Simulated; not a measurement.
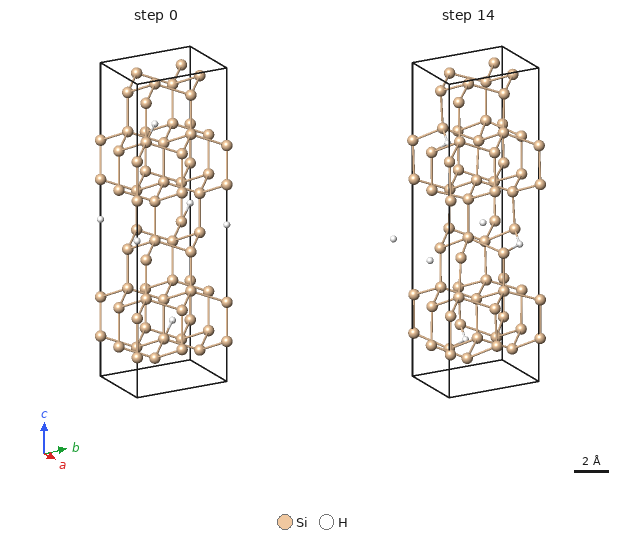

The structure of a defect cell of composition Si16H (cell charge +1) before (left) and after (right) a relaxation, at one scale.

Style: ball-and-stick. Shown: the conventional cell (3 times the calculation's cell) (origin shifted), slightly off an axis. Lengths and directions refer to the drawn axes.

It is an interstitial H in diamond Si. The run was meant to prepare an end point of a later path (interstitial hop) calculation, from a guessed geometry; whether the relaxed structure still is that end point isn't judged here.

Method: DFT PBE, scalar-relativistic, plane waves, PAW. Settings: plane-wave cutoff 420 eV; k-point mesh 2 × 2 × 2; occupations gaussian; smearing width 0.05 eV; no spin polarisation; atoms relaxed in a fixed cell; force threshold 0.03 eV/Å; at most 60 steps.

Describe what moved and what it gained.

Answer. Over 12 accepted moves (14 points after the start) the energy falls by 1.118 eV per cell of the calculation. The largest force component goes from 0.28 to 0.021 eV/Å. The line search rejected the trial step at point 10 of the run, counted from 0. 1 step only repeated the SCF at the same geometry. The largest move is that of the H atom, 1.70 Å along [−2 −2 −1]. By element the largest moves are H 1.70 Å, Si 0.34 Å. The cell doesn't change. Near-neighbour distances that change, for instance: H–Si 2.680 → 1.609 Å, H–Si 2.328 → 1.605 Å, Si–Si 2.351 → 2.938 Å, H–Si 2.335 → 2.802 Å. New near contacts form: H–Si (2.33 → 1.61 Å), H–Si (2.68 → 1.61 Å). Bond angles that change, for instance: Si–Si–Si 109.5° → 95.2°, Si–Si–Si 109.5° → 96.6°, Si–Si–Si 109.5° → 98.4°.

Limits of the set-up: the periodic images lie only 7.7 Å apart, so the values are limited by the cell's size; the cell is charged, on a uniform background, and energies carry no finite-size correction.

Time and hardware: the PBE relaxation behind this (17 atoms in its input) took 90 s (wall time) on one thread of Intel Xeon Platinum 8259CL (Skylake/Cascade Lake). Launch command: `dft run input.yaml --threads 1 --pin off --max-ram 3072MiB --backend cpu --events-out ev --progress --plain --runs-dir out`. The host was shared with other jobs. The program was a development build.
